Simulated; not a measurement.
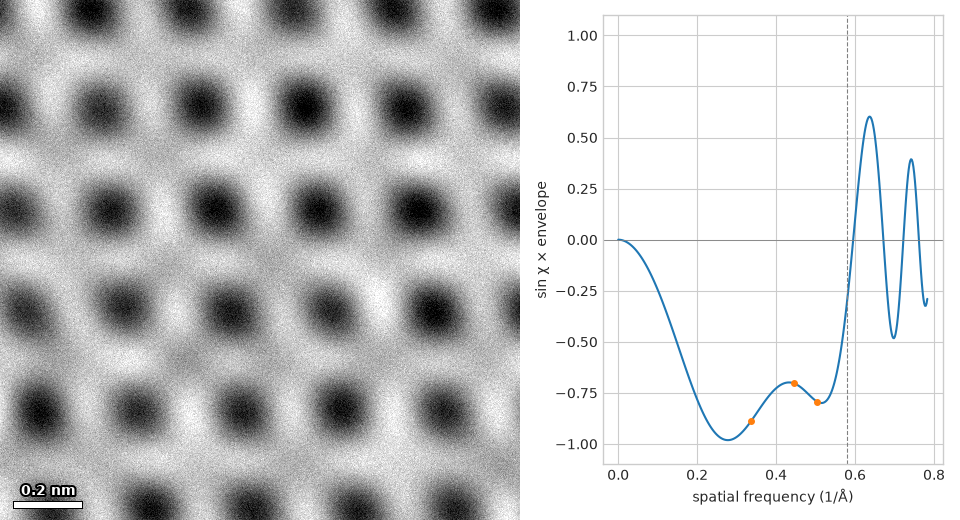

Phase-contrast TEM-like image of Hg (R-3m, No. 166) along [211]. Simulated in the weak-phase-object approximation with neutral-atom potentials: 300 kV, Cs = 0.60 mm, defocus −412 Å (negative is underfocus), defocus spread 40 Å, aperture 0.58 1/Å. Shot noise and the speckle of an amorphous layer were added. Structure: the input geometry of an electronic-structure calculation (not necessarily at equilibrium).

The plot gives the contrast transfer function, the aperture (dashed) and the crystal's spatial frequencies that carry visible contrast (dots).

Q: What point resolution do these settings give, and which lattice spacings pass?

A: About 1.7 Å (0.66 |Cs|^(1/4) λ^(3/4) with λ = 0.0197 Å). The spacings that carry visible contrast are {101} at 2.97 Å, {012} at 2.24 Å, {110} at 1.99 Å.

Q: Do the atom columns appear dark or bright, and why?

A: Dark. With positive Cs and underfocus sin χ is negative over the pass band, so the strongest columns (Hg) come out darker than the background.

Time and hardware: a run of the r2SCAN single point behind this took 29 s on 2 threads (processor not recorded). The program was a development build.
